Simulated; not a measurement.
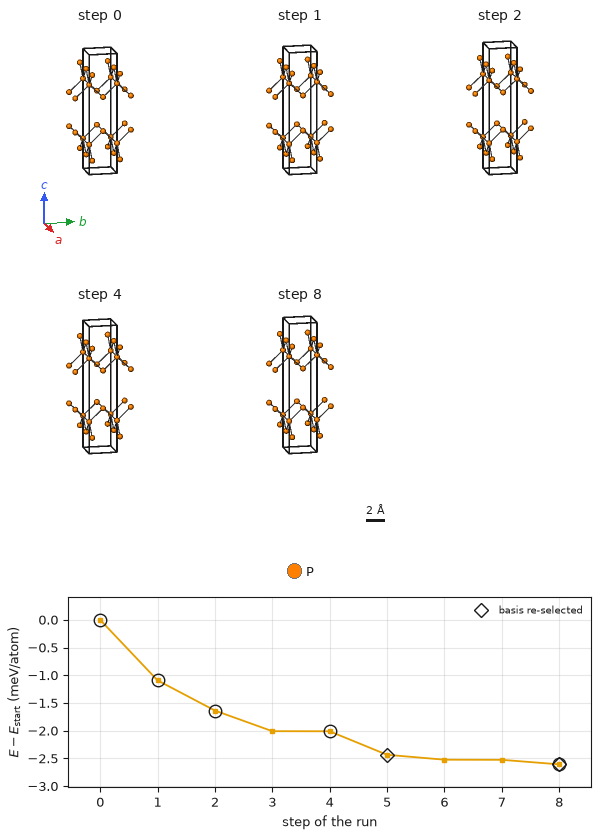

Frames of a relaxation of solid P (a generated structure, set up in P4_2/mmc), marked on the history of the run. Style: ball-and-stick. Shown: the cell of the calculation, slightly off an axis.

The calculation used an electronic-structure code, DFT PBE, scalar-relativistic, plane waves, PAW. Settings: plane-wave cutoff 420 eV; k-point mesh 12 × 12 × 4; occupations gaussian; smearing width 0.1 eV; no spin polarisation; cell and atoms relaxed; force threshold 0.01 eV/Å; at most 80 steps.

What happens along the run?

Answer. The largest moves relative to the cell, 0.12 Å, are those of P atoms. The volume changes by +8.0 %, with a = b 3.207 → 3.202 Å (−0.1 %), c 13.830 → 14.986 Å (+8.4 %). The space group stays P4_2/mmc (No. 131). After 6 accepted moves (8 points after the start) the energy has fallen by 2.6 meV per atom. Largest force component: 0.019 eV/Å at the start, 0.004 eV/Å at the end. Pressure: 0.02 GPa at the start and 0.02 GPa at the end. At 2 points the geometry stayed and the basis and grid were re-selected for the new cell (energy shift of 0.4 meV per atom at most each time). Cost: 2.8 min on 1 thread of Arm Neoverse V1, with other jobs on the host, peak memory 0.51 GiB. Energy changes below include the shifts from bases selected anew. From step 0 to 1: P atoms move most (0.02 Å), volume +1.4 %, energy −1.1 meV per atom. From step 1 to 2: P atoms move most (0.06 Å), volume +3.7 %, energy −0.5 meV per atom. From step 2 to 4: volume +0.6 %, energy −0.4 meV per atom. From step 4 to 8: P atoms move most (0.03 Å), volume +2.2 %, energy −0.6 meV per atom.

```tsv
step	E − E(0), meV/atom	largest force component, eV/Å	pressure, GPa	volume, Å³/atom	note
0	0.00	0.0186	0.02	23.707	
1	-1.09	0.0186	0.11	24.028	
2	-1.64	0.1181	0.19	24.923	
3	-2.01	0.0050	0.02	24.980	
4	-2.01	0.0006	0.01	25.066	
5	-2.43	0.0004	0.05	25.066	same geometry, new basis
6	-2.52	0.0075	0.03	25.423	
7	-2.52	0.0041	0.01	25.612	
8	-2.61	0.0040	0.02	25.612	same geometry, new basis
```
